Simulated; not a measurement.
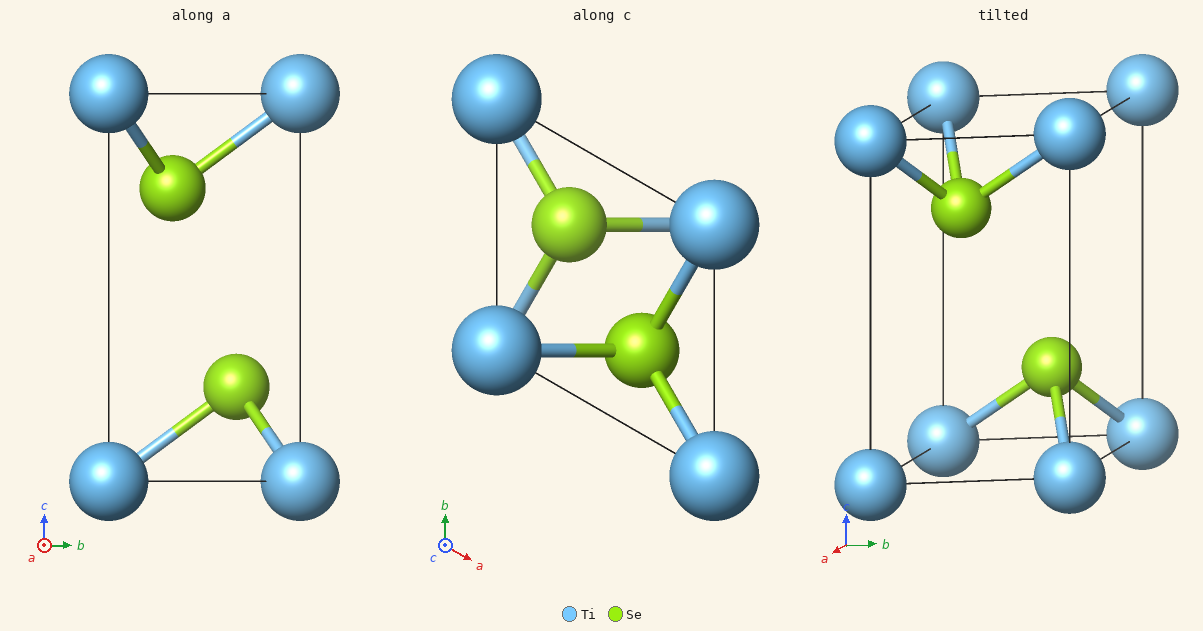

The image is a ball-and-stick drawing of a crystal, viewed along the a axis, along the c axis and slightly off an axis. Atoms at the boundary of the conventional unit cell (the box) are drawn once for each face, edge or corner they touch.

The material is TiSe2. Symmetry: P-3m1 (No. 164), primitive hexagonal lattice. This arrangement goes by the name cadmium iodide (CdI₂, 1T) type. With Z = 1, the cell contains 1 Ti, 2 Se. Ti is surrounded by six Se in an octahedral arrangement. Each Se atom is coordinated by three Ti in a trigonal pyramidal arrangement. The contacts within bonding distance build TiSe2 layers parallel to (001).

The model was built from a structure type known for this compound. It was relaxed at fixed volume with DFT r2SCAN, scalar-relativistic, plane waves, PAW.

Time and hardware: the r2SCAN fixed-volume relaxation behind this (3 atoms in its input) needed 15 s (wall time) on 4 threads of AMD EPYC 7R43 (Zen 3), with a peak memory of 0.73 GiB. The host was shared with other jobs. The program was a development build.
